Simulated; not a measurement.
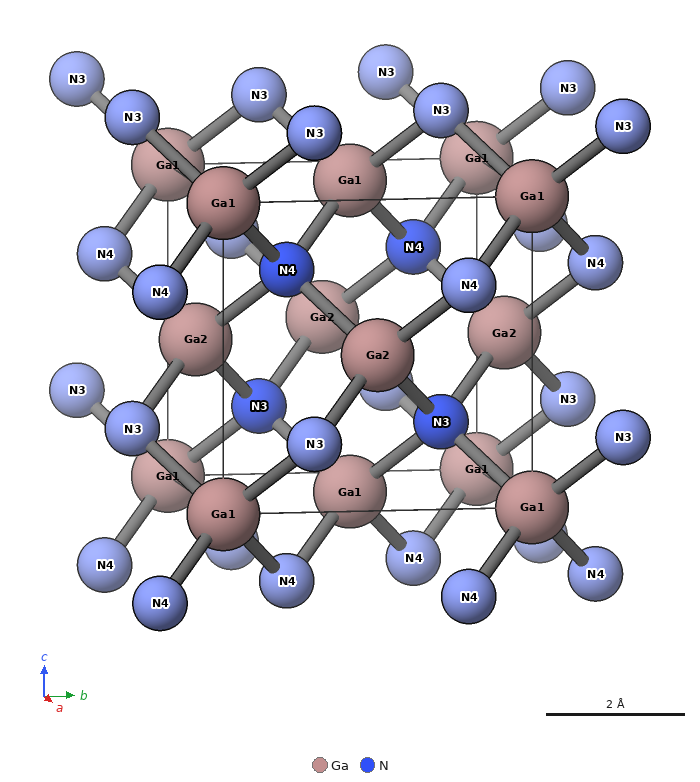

Fig. 1: The structure (ball-and-stick view of the cell 2 times as large as that of the calculation, set on its symmetry axes, seen slightly off an axis; neighbours outside the cell are drawn fainter; atoms are numbered from 1 in the order of the input).

**Run report: GaN, single-point calculation**

GaN (4 atoms in the cell), computed with DFT, PBE, PAW with the program's default frozen-core files, scalar-relativistic, no spin polarisation.

It belongs to a series of runs on one base structure; here: bulk in the slab's orientation, PAW files. Figures and captions count atoms from 1; the log counts them from 0 in places.

### The program's output
```
Engine: dft, x86_64-unknown-linux-gnu
Pseudopotentials: kind: paw
Pseudopotential: Ga, paw, valence charge 13, recommended cutoff 420 eV (normal), Ga.paw
Pseudopotential: N, paw, valence charge 5, recommended cutoff 420 eV (normal), N.paw
Functional definition: PBE
  parameter kappa = 0.804
  parameter beta = 0.06672455060314922
  exchange = pbe_x(kappa = kappa, mu = beta*pi^2/3)
  correlation = pbe_c(beta = beta)
Crystal: 4 atoms, lattice volume = 47.051 Å³
Basis set: ecut = 420 eV, 919 PW (Γ), exchange–correlation on 48×64×48 points (8 copies of the dense FFT grid, shifted against one another)
Bands: 22, of which v1, the nominal top of the filled ones, is band 18 counted from 1 (17 counted from 0)
Symmetry: 16 space group operations
Space group: F-43m (ITA 216), of the structure as read, at distance tolerance 3.6e-5 Å
k-points: 60 of 384 (time reversal used)
Non-local potential: Ga, projectors of the file, l = 0: 2, l = 1: 2, l = 2: 3, l = 3: 1
Non-local potential: N, projectors of the file, l = 0: 2, l = 1: 2, l = 2: 1
PAW form: soft (Blöchl's): semilocal exchange-correlation on the pseudo side does not see the compensation charge
PAW one-centre angular grid: Ga, 590 points (default); XC on 64 Gauss nodes
PAW one-centre angular grid: N, 110 points (default); XC on 64 Gauss nodes
Initial density: superposition of atomic densities (neutral atoms: chi_scale 0, normalization atom), corrected by the library's trained network
Initial wavefunctions: pseudopotential atomic-orbital guess
Functional: x = pbe(κ = 0.804, μ = 0.2195149727645171), c = pbe(β = 0.06672455060314922)
SCF iter   1: F=—  HF=-8335.814951 eV  |F-HF|=—  |Δ(HF+E_count)|=         —  Δρ=6.68e-4  dr2=1.00e-4  ethr=1.77e-3  ⟨swp⟩=5.5  Hψ=5362  notcnv=0
preconditioner: auto → none  [insulator: Δε(μ)=1.537 eV  Ē_g=16.321 eV  σ=0.020 eV  W_gap=1.00  n_scr=14 (ndim 8)  ℏωp=32.5 eV  f_vac=0.001  D(μ)=0.00/eV (n_scr^D=0)  ε∞_Penn≈5.0]
SCF iter   2: F=—  HF=-8335.815550 eV  |F-HF|=—  |Δ(HF+E_count)|=   5.99e-4  Δρ=3.46e-4  dr2=1.96e-5  ethr=2.79e-7  ⟨swp⟩=2.9  Hψ=3125  notcnv=0
SCF iter   3: F=—  HF=-8335.815680 eV  |F-HF|=—  |Δ(HF+E_count)|=   1.31e-4  Δρ=1.21e-4  dr2=2.32e-6  ethr=5.45e-8  ⟨swp⟩=2.0  Hψ=2396  notcnv=0
SCF iter   4: F=—  HF=-8335.815691 eV  |F-HF|=—  |Δ(HF+E_count)|=   1.02e-5  Δρ=2.83e-5  dr2=1.69e-7  ethr=6.45e-9  ⟨swp⟩=2.0  Hψ=2400  notcnv=0
iter 5 did not close the SCF: its close was put off for the readings that it lacked (scf_convergence_deferred on its scf_iter line)
SCF iter   5: F=-8335.815691 eV  HF=-8335.815691 eV  |F-HF|=4.18e-8  |Δ(HF+E_count)|=   5.79e-7  Δρ=1.05e-5  dr2=2.05e-8  ethr=4.71e-10  ⟨swp⟩=2.0  Hψ=2400  notcnv=0
SCF iter   6: F=-8335.815691 eV  HF=-8335.815691 eV  |F-HF|=1.22e-10  |Δ(HF+E_count)|=   4.79e-8  Δρ=2.28e-6  dr2=1.09e-9  ethr=5.69e-11  ⟨swp⟩=4.9  Hψ=7393  notcnv=0
SCF 1 converged in 6 iterations: F = -8335.815691 eV  dr2 = 1.09e-9
  greatest PAW one-centre occupation: 0.995 electrons in one spin orbital (limit 2), on the Ga atom at site 1 (counted from 0), in its partial waves of l = 2
SCF converged after 6 iterations
Free energy (F): -8335.815691 eV
Harris-Foulkes:  -8335.815691 eV  (|F-HF|=1.22e-10)
Internal energy: -8335.815691 eV  (E = F + TS)
E sigma→0 (E₀):  -8335.815691 eV
Fermi energy:    10.021036 eV
--- Per-component energies (eV) ---
  E_band       = -24.528120
  E_kinetic    = 492.001917
  E_local      = -3942.904325  (includes V_loc(G=0)·N_el)
  E_nonlocal   = 948.466075
  E_hartree    = 1809.987130
  E_xc         = -256.811288
  E_vxc        = -267.222547  (∫ρ·V_xc dr)
  E_paw        = -4240.642219  (= ΣΔE_a)
  E_vpaw       = -874.841954  (= ΣTr[D̂ρ^β])
  E_aug_tail   = 0.000062  (compensation charges beyond the density's cutoff)
  E_ewald      = -3145.913043
  E_smearing   = -0.000000  (= −TS)
  E_closure    = 0.000000  (closes the sum)
  Σ components = -8335.815691   (vs F -8335.815691, Δ=0.00e0)
--- Forces (eV/Å), atoms counted from 1 ---
  atom   1  Ga    -0.00000000    -0.00000000     0.00000000
  atom   2  Ga    -0.00000000    -0.00000000     0.00000000
  atom   3  N      0.00000000    -0.00000000     0.00000000
  atom   4  N      0.00000000    -0.00000000    -0.00000000
  max |Σ_I F_I| component: 1.11e-16 eV/Å
--- Stress (GPa, compression-positive) ---
        0.004366       0.000000       0.000000
        0.000000       0.004366      -0.000000
        0.000000       0.000000      -0.005981
  P = ⅓ Tr σ = 0.0009 GPa (0.009 kbar)
--- Band table (eV; the first three rows and the last of 60) ---
  k-point 0: bands = ["-6.4632", "-5.5253", "-4.2273", "-4.2273", "-4.2273", "-4.1451", "-3.9503", "-3.9503", "-3.9368", "-3.9368", "-3.8666", "-2.2384", "3.2255", "6.6313", "6.6313", "9.2383", "9.2384", "9.2384", "10.7791", "12.5848", "15.7394", "19.3767"]
  k-point 1: bands = ["-6.3565", "-5.5250", "-4.2163", "-4.2104", "-4.1858", "-4.1321", "-3.9731", "-3.9614", "-3.9416", "-3.9343", "-3.8767", "-2.1692", "3.3178", "6.0101", "6.7662", "8.1540", "8.9848", "9.1936", "11.7080", "13.1608", "16.1668", "18.8435"]
  k-point 2: bands = ["-6.0922", "-5.5321", "-4.1858", "-4.1756", "-4.1183", "-4.0271", "-3.9935", "-3.9918", "-3.9516", "-3.9071", "-3.9010", "-2.0947", "3.4837", "5.1312", "6.5532", "7.1425", "8.2499", "9.0371", "12.9909", "14.1887", "16.8788", "18.0635"]
  k-point 59: bands = ["-5.5213", "-5.5213", "-4.0890", "-4.0890", "-4.0692", "-4.0692", "-3.9285", "-3.9285", "-3.9260", "-3.9260", "-1.9814", "-1.9814", "3.6449", "3.6449", "5.6654", "5.6654", "5.7345", "5.7345", "15.4026", "15.4026", "17.3474", "17.3474"]
```

### File rho_z.tsv
```
# z_ang	rho[e/angstrom^3]
# format = dft-planar-average/11
# lattice	-2.274243174	2.274243174	0.000000000
# lattice	0.000000000	0.000000000	4.548486349
# lattice	2.274243174	2.274243174	0.000000000
# sites	4
# site	31	0.000000000	0.000000000	0.000000000
# site	31	0.000000000	2.274243174	2.274243174
# site	7	1.137121587	1.137121587	1.137121587
# site	7	-1.137121587	1.137121587	3.411364762
0.000000	1.557053e0
0.134011	1.361303e0
0.268022	9.526509e-1
0.402033	6.079460e-1
0.536044	4.134807e-1
0.670055	3.261225e-1
0.804066	3.014271e-1
0.938077	3.261225e-1
1.072089	4.134807e-1
1.206100	6.079460e-1
1.340111	9.526509e-1
1.474122	1.361303e0
1.608133	1.557053e0
1.742144	1.361303e0
1.876155	9.526509e-1
2.010166	6.079460e-1
2.144177	4.134807e-1
2.278188	3.261225e-1
2.412199	3.014271e-1
2.546210	3.261225e-1
2.680221	4.134807e-1
2.814232	6.079460e-1
2.948243	9.526509e-1
3.082254	1.361303e0
```

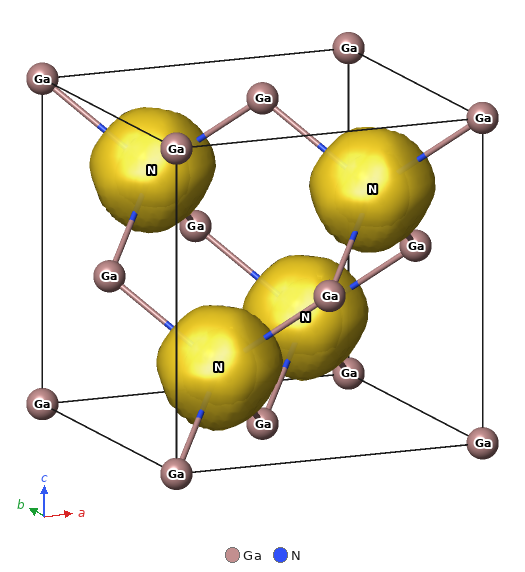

Fig. 2: Isosurface of the ELF at 0.75 (yellow), seen slightly off an axis. Core shells and regions of very low density are left out. Sticks mark near contacts. The outline is the cell set on symmetry axes. Values along some short contacts: Ga–N (1.97 Å): the ELF is about 0.45 at the midpoint. The fields are those of the smooth PAW valence density.

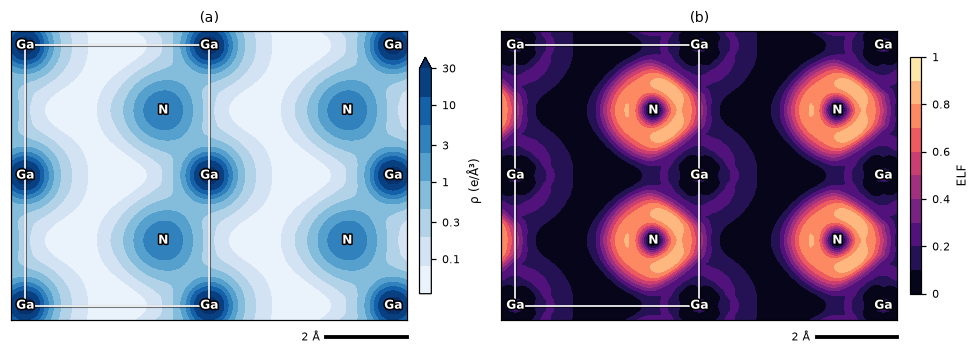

Fig. 3: (a) valence electron density; (b) electron localisation function on the (110) plane of the conventional cell. Atoms in the plane: Ga and N. Ga–N (1.97 Å): ρ is about 0.71 e/Å³ halfway; the ELF is about 0.45 at the midpoint. Away from the nuclei the density in this plane falls to 0.04 e/Å³ at its lowest.

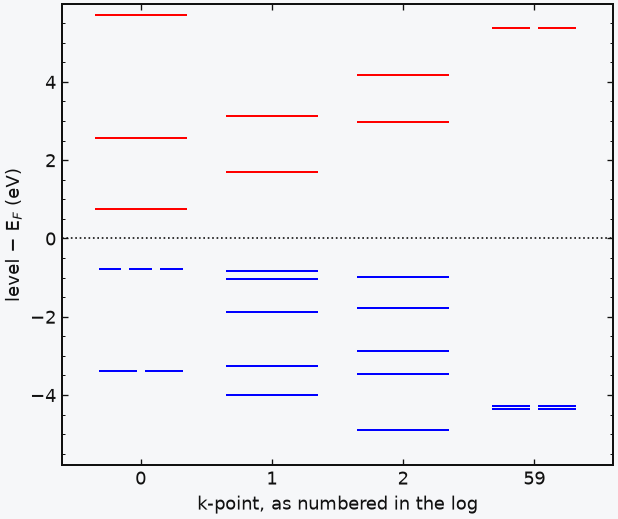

Fig. 4: Kohn–Sham levels near the Fermi level (dotted) at the few k-points that the log prints; levels within 0.02 eV of each other stand side by side. Among these points the highest filled and lowest empty levels are 1.54 eV apart, which is the gap on the mesh.

This output came from the following input.

### Input file
```yaml
crystal:
  lattice:
    - [-2.2742431744, 2.2742431744, 0.0]
    - [0.0, 0.0, 4.5484863488]
    - [2.2742431744, 2.2742431744, 0.0]
  atoms:
    - { symbol: Ga, position: [0.0, 0.0, 0.0] }
    - { symbol: Ga, position: [0.5, 0.5, 0.5] }
    - { symbol: "N", position: [0.0, 0.25, 0.5] }
    - { symbol: "N", position: [0.5, 0.75, 0.0] }
kpoints:
  mp_grid: { grid: [8, 6, 8] }
scf:
  occupations: { method: fermi_dirac, width: 0.02 }
hamiltonian:
  xc: pbe
  pseudopotentials: { kind: paw }
output:
  forces: true
  stress: true
  eigenvalues: true
  write_density: true
  write_potential: true
  elf: true
  volumetric_format: npy
```

Launched with:
```bash
dft run input.yaml --threads 1 --pin off --max-ram 3584MiB --backend cpu --events-out ev --progress --plain --runs-dir out
```

### Key numbers

| quantity | value |
| --- | --- |
| outcome | converged |
| space group (tolerance 0.01 Å) | F-43m (216) |
| electrons treated | 36 |
| free energy | −8335.8157 eV |
| Fermi energy | 10.021 eV |
| gap on the k-point mesh | 1.54 eV |
| pressure | 0.00 GPa |
| largest force (length of the vector) | under 0.001 eV/Å |
| hardware | 1 thread of Intel Xeon @ 2.50GHz (Skylake/Cascade Lake), 32 GiB of memory available, shared host |
| wall time | 6.9 s |
| peak memory | 0.43 GiB |
